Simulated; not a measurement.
## Run report: Hf32O64, single-point calculation (part 2 of 2)

Continued. System: Hf32O64 (P1, 96 atoms in the cell). Method: DFT, PBEsol, PAW, plane waves; cutoff 420 eV, 1×1×1 k-mesh, Fermi–Dirac smearing of 0.01 eV. The structure was built on a prototype by a generator.

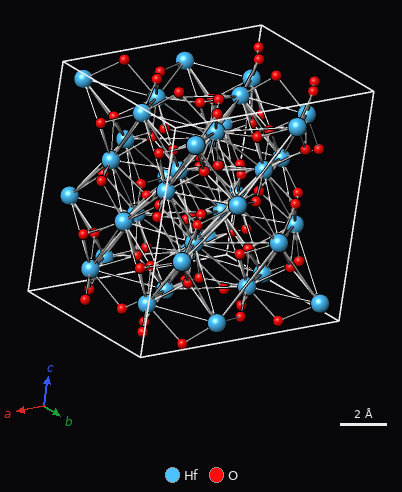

*The structure (ball-and-stick view of the cell of the calculation, seen at an oblique angle).*

**Output, continued**
```
  k-point 0: bands = ["-46.4988", "-46.0124", "-45.7725", "-45.6316", "-45.5696", "-45.5356", "-45.5311", "-45.5274", "-45.4571", "-45.3332", ... 520 levels left out ..., "12.8290", "12.8678", "12.8837", "12.9068", "12.9303", "12.9544", "12.9925", "13.0411", "13.0681", "13.1110", "13.1376", "13.1599", "13.1753", "13.2051", "13.2181", "13.2470", "13.2593", "13.2753", "13.3104", "13.3551", "13.3908", "13.4204", "13.4542", "13.4772", "13.5089", "13.5146", "13.5186", "13.5386", "13.5801",
      "13.5927", "13.6416", "13.6641", "13.6957", "13.7286", "13.7724", "13.7817", "13.8318", "13.8504", "13.8638", "13.8787", "13.9145", "13.9307", "13.9709", "13.9871", "14.0160", "14.0568", "14.0862", "14.1164", "14.1320", "14.1590", "14.1948", "14.2085", "14.2593", "14.2627", "14.3179", "14.3470", "14.3893", "14.4142", "14.4499", "14.4659", "14.4880", "14.5214", "14.5913", "14.6086", "14.6446", "14.6718", "14.7244", "14.7721", "14.8017",
      "14.8481", "14.9159", "14.9545", "14.9649", "14.9809", "15.0417", "15.0836", "15.2513", "15.4077", "18.3206", "18.6370", "18.8708", "19.0545", "19.1121", "19.2984", "19.3113", "19.4320", "19.4778", "19.5687", "19.7408", "19.7564", "19.7885", "19.8038", "19.8609", "19.9216", "19.9869", "20.0356", "20.0972", "20.1474", "20.1709", "20.2610", "20.2906", "20.3417", "20.3783", "20.4056", "20.4169", "20.4865", "20.5541", "20.5718", "20.6003",
      "20.6382", "20.6863", "20.7300", "20.7720", "20.8097", "20.8362", "20.8515", "20.8887", "20.9453", "20.9630", "21.0192", "21.0799", "21.0952", "21.1375", "21.1724", "21.2051", "21.2508", "21.3013", "21.3268", "21.3647", "21.4243", "21.4525", "21.4706", "21.5077", "21.5482", "21.5725", "21.6171", "21.6299", "21.6554", "21.7011", "21.7448", "21.7591", "21.7818", "21.8169", "21.8452", "21.8885", "21.9446", "22.0034", "22.0299", "22.0407",
      "22.0694", "22.1149", "22.1535", "22.1776", "22.2386", "22.2530", "22.2842", "22.3374", "22.3804", "22.4197", "22.4349", "22.4611", "22.5057", "22.5311", "22.5442", "22.6153", "22.6491", "22.7318", "22.7670", "22.7902", "22.7977", "22.8290", "22.8889", "22.9232", "22.9820", "23.0179", "23.0615", "23.1156", "23.1342", "23.1651", "23.2217", "23.2584", "23.3057", "23.3455", "23.3952", "23.4168", "23.4633", "23.5308", "23.5659", "23.5869",
      "23.6257", "23.6699", "23.6782", "23.7418", "23.7968", "23.8334", "23.8776", "23.9048", "23.9318", "23.9819", "24.0739"]
--- Löwdin populations: 96 sites ---
  site symbol       q [e]
     0     Hf     24.6621
     1     Hf     24.6960
     2     Hf     24.7012
     3     Hf     24.7585
     4     Hf     24.6690
     5     Hf     24.6626
     6     Hf     24.7527
     7     Hf     24.7572
     8     Hf     24.7282
     9     Hf     24.6675
    10     Hf     24.6409
    11     Hf     24.6702
    12     Hf     24.7133
    13     Hf     24.7070
    14     Hf     24.6563
    15     Hf     24.7127
    16     Hf     24.7066
    17     Hf     24.6717
    18     Hf     24.6701
    19     Hf     24.6650
    20     Hf     24.6851
    21     Hf     24.6590
    22     Hf     24.6328
    23     Hf     24.6765
    24     Hf     24.6383
    25     Hf     24.6339
    26     Hf     24.5999
    27     Hf     24.6654
    28     Hf     24.6353
    29     Hf     24.7212
    30     Hf     24.6394
    31     Hf     24.6447
    32      O      6.5706
    33      O      6.6183
    34      O      6.6012
    35      O      6.6339
    36      O      6.5661
    37      O      6.6053
    38      O      6.5627
    39      O      6.5752
    40      O      6.6162
    41      O      6.6175
    42      O      6.5863
    43      O      6.5519
    44      O      6.6320
    45      O      6.4729
    46      O      6.5673
    47      O      6.5918
    48      O      6.5469
    49      O      6.6186
    50      O      6.5971
    51      O      6.5719
    52      O      6.6141
    53      O      6.6187
    54      O      6.5964
    55      O      6.6406
    56      O      6.6184
    57      O      6.5369
    58      O      6.5161
    59      O      6.5983
    60      O      6.5865
    61      O      6.5853
    62      O      6.5973
    63      O      6.5859
    64      O      6.6398
    65      O      6.6411
    66      O      6.6516
    67      O      6.6300
    68      O      6.6570
    69      O      6.5784
    70      O      6.6458
    71      O      6.6178
    72      O      6.6432
    73      O      6.6483
    74      O      6.6239
    75      O      6.6655
    76      O      6.6295
    77      O      6.6355
    78      O      6.6662
    79      O      6.6413
    80      O      6.6566
    81      O      6.6144
    82      O      6.6693
    83      O      6.5873
    84      O      6.5857
    85      O      6.6875
    86      O      6.6692
    87      O      6.6541
    88      O      6.6310
    89      O      6.6640
    90      O      6.6457
    91      O      6.6450
    92      O      6.5775
    93      O      6.6363
    94      O      6.6284
    95      O      6.6337
  spilling = 0.002550 (of n_electrons = 1216.000000)
```

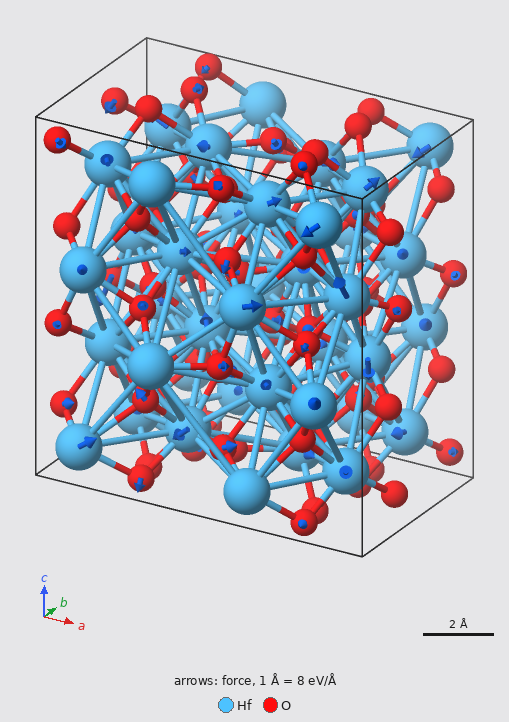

*Forces on the atoms as blue arrows (ball-and-stick view of the cell of the calculation, seen slightly off an axis); the smallest are left out.*

The largest act on Hf4 (11.11 eV/Å); O59 (9.80 eV/Å); Hf14 (7.95 eV/Å); Hf13 (7.15 eV/Å), among others. Atoms are counted from 1 in the order of the input and aren't labelled in the picture. 

This output came from the following input.

**Input file**
```yaml
crystal:
  lattice:
    - [9.988193, 0.000000, -0.027559]
    - [0.000000, 10.145992, 0.000000]
    - [-1.730651, 0.000000, 10.398275]
  atoms:
    - { symbol: Hf, position: [0.125103, 0.021985, 0.102052] }
    - { symbol: Hf, position: [0.136019, 0.027630, 0.597852] }
    - { symbol: Hf, position: [0.132463, 0.524697, 0.090811] }
    - { symbol: Hf, position: [0.123555, 0.521099, 0.591462] }
    - { symbol: Hf, position: [0.641241, 0.016327, 0.097173] }
    - { symbol: Hf, position: [0.626870, 0.017814, 0.607863] }
    - { symbol: Hf, position: [0.628931, 0.533047, 0.101918] }
    - { symbol: Hf, position: [0.643074, 0.518575, 0.619705] }
    - { symbol: Hf, position: [0.373064, 0.274447, 0.152431] }
    - { symbol: Hf, position: [0.350022, 0.273793, 0.643724] }
    - { symbol: Hf, position: [0.362514, 0.777412, 0.143498] }
    - { symbol: Hf, position: [0.364734, 0.772614, 0.650394] }
    - { symbol: Hf, position: [0.860708, 0.260656, 0.149989] }
    - { symbol: Hf, position: [0.855474, 0.285287, 0.630148] }
    - { symbol: Hf, position: [0.866631, 0.775205, 0.147284] }
    - { symbol: Hf, position: [0.859988, 0.779314, 0.639104] }
    - { symbol: Hf, position: [0.363185, 0.478657, 0.386593] }
    - { symbol: Hf, position: [0.363224, 0.488294, 0.891266] }
    - { symbol: Hf, position: [0.359059, 0.979017, 0.390424] }
    - { symbol: Hf, position: [0.360285, 0.986398, 0.898125] }
    - { symbol: Hf, position: [0.857072, 0.469045, 0.415915] }
    - { symbol: Hf, position: [0.848628, 0.471036, 0.888196] }
    - { symbol: Hf, position: [0.854109, 0.990206, 0.390112] }
    - { symbol: Hf, position: [0.872079, 0.985811, 0.900162] }
    - { symbol: Hf, position: [0.141597, 0.238720, 0.350185] }
    - { symbol: Hf, position: [0.147142, 0.218169, 0.853734] }
    - { symbol: Hf, position: [0.130996, 0.726219, 0.362040] }
    - { symbol: Hf, position: [0.157144, 0.728739, 0.846879] }
    - { symbol: Hf, position: [0.638708, 0.216907, 0.342454] }
    - { symbol: Hf, position: [0.631404, 0.228237, 0.850522] }
    - { symbol: Hf, position: [0.637296, 0.725079, 0.361520] }
    - { symbol: Hf, position: [0.626043, 0.742769, 0.849147] }
    - { symbol: O, position: [0.027383, 0.173124, 0.166394] }
    - { symbol: O, position: [0.037322, 0.170625, 0.666448] }
    - { symbol: O, position: [0.039463, 0.662602, 0.169874] }
    - { symbol: O, position: [0.032496, 0.673777, 0.659553] }
    - { symbol: O, position: [0.520932, 0.155598, 0.160394] }
    - { symbol: O, position: [0.529673, 0.170356, 0.682752] }
    - { symbol: O, position: [0.538502, 0.656345, 0.175371] }
    - { symbol: O, position: [0.534749, 0.663362, 0.665018] }
    - { symbol: O, position: [0.463546, 0.425189, 0.084888] }
    - { symbol: O, position: [0.478454, 0.422049, 0.580464] }
    - { symbol: O, position: [0.462752, 0.920342, 0.068861] }
    - { symbol: O, position: [0.473081, 0.920323, 0.572597] }
    - { symbol: O, position: [0.958467, 0.411557, 0.074775] }
    - { symbol: O, position: [0.969762, 0.414928, 0.594658] }
    - { symbol: O, position: [0.956118, 0.916539, 0.080044] }
    - { symbol: O, position: [0.968648, 0.913816, 0.581812] }
    - { symbol: O, position: [0.450694, 0.338222, 0.323049] }
    - { symbol: O, position: [0.465746, 0.329984, 0.831732] }
    - { symbol: O, position: [0.463980, 0.840382, 0.318432] }
    - { symbol: O, position: [0.466248, 0.839118, 0.829288] }
    - { symbol: O, position: [0.967572, 0.330185, 0.338052] }
    - { symbol: O, position: [0.970574, 0.338289, 0.824998] }
    - { symbol: O, position: [0.962040, 0.826231, 0.332679] }
    - { symbol: O, position: [0.957920, 0.832815, 0.833547] }
    - { symbol: O, position: [0.045474, 0.070214, 0.419910] }
    - { symbol: O, position: [0.042124, 0.071498, 0.929571] }
    - { symbol: O, position: [0.040487, 0.569648, 0.440032] }
    - { symbol: O, position: [0.046613, 0.576183, 0.928023] }
    - { symbol: O, position: [0.540690, 0.065442, 0.412482] }
    - { symbol: O, position: [0.539421, 0.080019, 0.906156] }
    - { symbol: O, position: [0.529292, 0.576492, 0.426513] }
    - { symbol: O, position: [0.530614, 0.579358, 0.927272] }
    - { symbol: O, position: [0.228477, 0.379134, 0.246722] }
    - { symbol: O, position: [0.218057, 0.391707, 0.722666] }
    - { symbol: O, position: [0.219427, 0.883790, 0.235876] }
    - { symbol: O, position: [0.228105, 0.874187, 0.746654] }
    - { symbol: O, position: [0.714954, 0.394445, 0.223755] }
    - { symbol: O, position: [0.723948, 0.384872, 0.739121] }
    - { symbol: O, position: [0.730656, 0.872428, 0.245961] }
    - { symbol: O, position: [0.733272, 0.869651, 0.729437] }
    - { symbol: O, position: [0.279195, 0.128025, 0.026603] }
    - { symbol: O, position: [0.288253, 0.114845, 0.506523] }
    - { symbol: O, position: [0.275761, 0.617840, 0.002033] }
    - { symbol: O, position: [0.287202, 0.638202, 0.507511] }
    - { symbol: O, position: [0.773788, 0.141807, 0.012985] }
    - { symbol: O, position: [0.785727, 0.129795, 0.515893] }
    - { symbol: O, position: [0.773389, 0.629005, 0.012118] }
    - { symbol: O, position: [0.781449, 0.621637, 0.519054] }
    - { symbol: O, position: [0.293802, 0.124893, 0.249517] }
    - { symbol: O, position: [0.271121, 0.115148, 0.753948] }
    - { symbol: O, position: [0.286512, 0.621281, 0.250608] }
    - { symbol: O, position: [0.268180, 0.619261, 0.761927] }
    - { symbol: O, position: [0.775655, 0.117536, 0.251656] }
    - { symbol: O, position: [0.775325, 0.130226, 0.761980] }
    - { symbol: O, position: [0.777621, 0.620242, 0.253231] }
    - { symbol: O, position: [0.764303, 0.638855, 0.761479] }
    - { symbol: O, position: [0.229328, 0.382840, 0.496315] }
    - { symbol: O, position: [0.220517, 0.368952, 0.991918] }
    - { symbol: O, position: [0.230819, 0.863621, 0.506614] }
    - { symbol: O, position: [0.233053, 0.871826, 0.000409] }
    - { symbol: O, position: [0.706834, 0.388316, 0.482876] }
    - { symbol: O, position: [0.731029, 0.364637, 0.986371] }
    - { symbol: O, position: [0.717804, 0.856736, 0.489911] }
    - { symbol: O, position: [0.724076, 0.890197, 0.984046] }
kpoints:
  mp_grid: { grid: [1, 1, 1] }
hamiltonian:
  xc: pbesol
scf:
  occupations: { method: fermi_dirac, width: 0.01 }
output:
  forces: true
  eigenvalues: true
  stress: true
  populations: true
  eigenstates: { kpoints: [[0, 0, 0]], e_range: [-6.0, 6.0], localisation: true }
```

Run as:
```bash
dft run in.yaml --threads 7 --pin off --max-ram 13300MiB --runs-dir r --events-out ev --progress --plain
```

**Summary**

```json
{"quantity": "outcome", "value": "converged"}
{"quantity": "space group (tolerance 0.01 Å)", "value": "P1 (1)"}
{"quantity": "electrons treated", "value": "1216"}
{"quantity": "free energy", "value": "−535188.2739 eV"}
{"quantity": "Fermi energy", "value": "16.864 eV"}
{"quantity": "pressure", "value": "18.31 GPa"}
{"quantity": "largest force (length of the vector)", "value": "11.111 eV/Å"}
{"quantity": "hardware", "value": "7 threads of Arm Neoverse-V2, 14 GiB of memory available, shared host"}
{"quantity": "wall time", "value": "81 s (CPU time 6 min)"}
{"quantity": "peak memory", "value": "4.5 GiB"}
```

**Notes**

Spin–orbit coupling is left out, which matters for Hf. The k-point mesh may be coarse for a cell of this size, so the results may not be converged.
